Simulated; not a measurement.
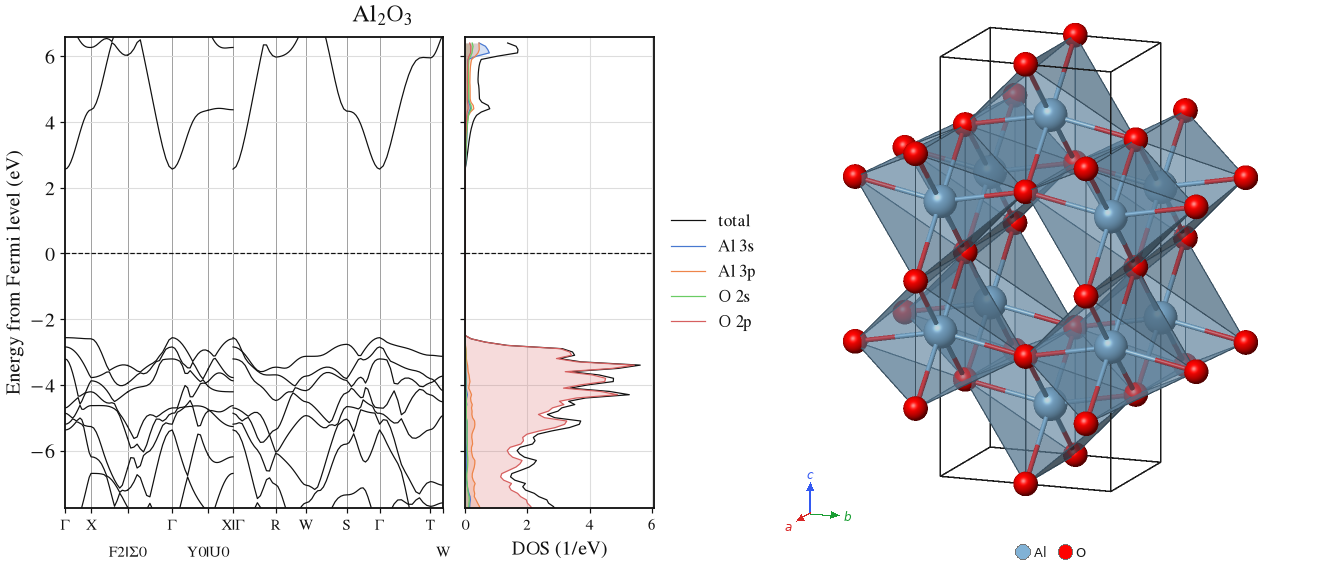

Band structure and density of states, beside the structure. Energies are counted from the Fermi level. The partial curves are projected on Löwdin-orthogonalised atomic shells.

System: Al₂O₃, space group Immm, 5 atoms in the cell.

Computed with an electronic-structure code: DFT LDA, scalar-relativistic, plane waves, PAW, no spin polarisation, 10×10×10 k mesh.

Metal, semiconductor or insulator, and what is the gap?

Answer. The material is gapped. The gap along this path is 5.13 eV and direct: both edges lie at Γ.

What are the direct gaps at S, X and Γ?

Answer. The direct gaps are 7.10 eV at S, 6.97 eV at X and 5.13 eV at Γ.

Which states form the top of the valence band?

Answer. By projected weight, the top eV of the valence band is O 2p almost alone.

How many bands meet at the valence-band top?

Answer. The top valence level at Γ is a single band, not degenerate (spin aside).

The structure is an invented one, so it need not be a known or stable phase. The cell is at −11 GPa in this functional.

Time and hardware: the LDA single point behind this (5 atoms in its input) took 54 s (wall time) on one thread of Arm Neoverse V2, with a peak memory of 0.53 GiB. The host was shared, and the program was a development build.
